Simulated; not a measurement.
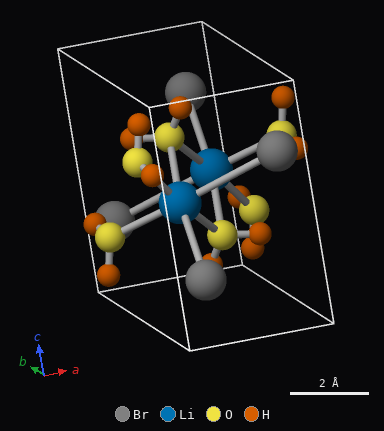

A ball-and-stick rendering, viewed slightly off an axis. Lines trace the edges of the conventional unit cell. A few atoms beyond the faces are included.

Unit-cell dimensions: a = 5.34 Å, b = 6.45 Å, c = 6.46 Å, α = 63.69°, β = 82.04°, γ = 65.57°.

The composition is LiH₄BrO₂.

### Name the space group.

P-1 (No. 2).

### What is the coordination of Li?

Four O and two Br in a distorted octahedral arrangement (about 2.1 to 2.2 Å to O, 2.9 to 3.0 Å to Br).

### How do the bonded atoms link up through the crystal?

The bonds build LiH4BrO2 layers parallel to (001).

The structure is a structure as deposited in the Crystallography Open Database; no relaxation was done. An electronic-structure calculation with the program was run on it.

The run behind this (16 atoms in its input) took 3 min of wall time on one thread (processor not recorded). The program was a development build.
